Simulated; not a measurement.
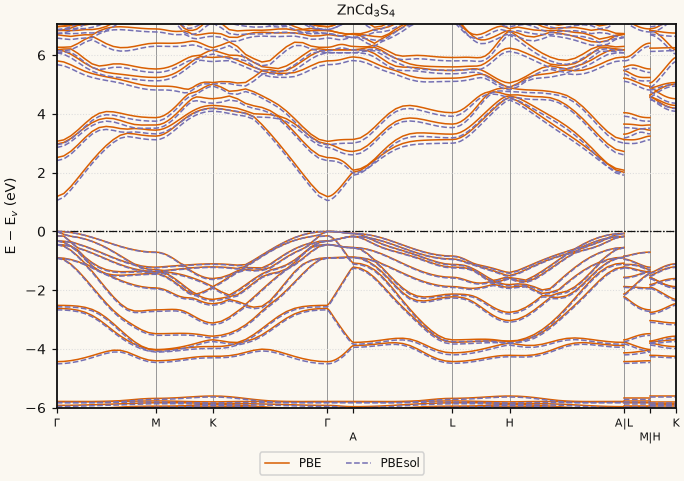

Band structures of ZnCd3S4, space group P3m1, 8 atoms in the cell, by two methods on the same cell. Each is counted from its own valence-band top.

### What changes from one method to the other?

PBE gives a gap of 1.19 eV along the path and PBEsol gives a gap of 1.05 eV along the path. Over the top 3 filled bands the two differ by 0.02 eV on average.

Settings. PBE: DFT PBE, scalar-relativistic, plane waves, PAW, no spin polarisation, 12×12×2 k mesh, 420 eV cutoff, Gaussian smearing of 0.02 eV. PBEsol: DFT PBEsol, scalar-relativistic, plane waves, PAW, no spin polarisation, 12×12×2 k mesh, 420 eV cutoff.

The structure is an invented one, so it need not be a known or stable phase.

Wall-clock times with 8 atoms in the input: PBE single point, 90 s; PBEsol single point, 91 s. They ran on 4 threads of Arm Neoverse V2. This isn't a like-for-like benchmark. The hosts were shared, and the program was a development build.
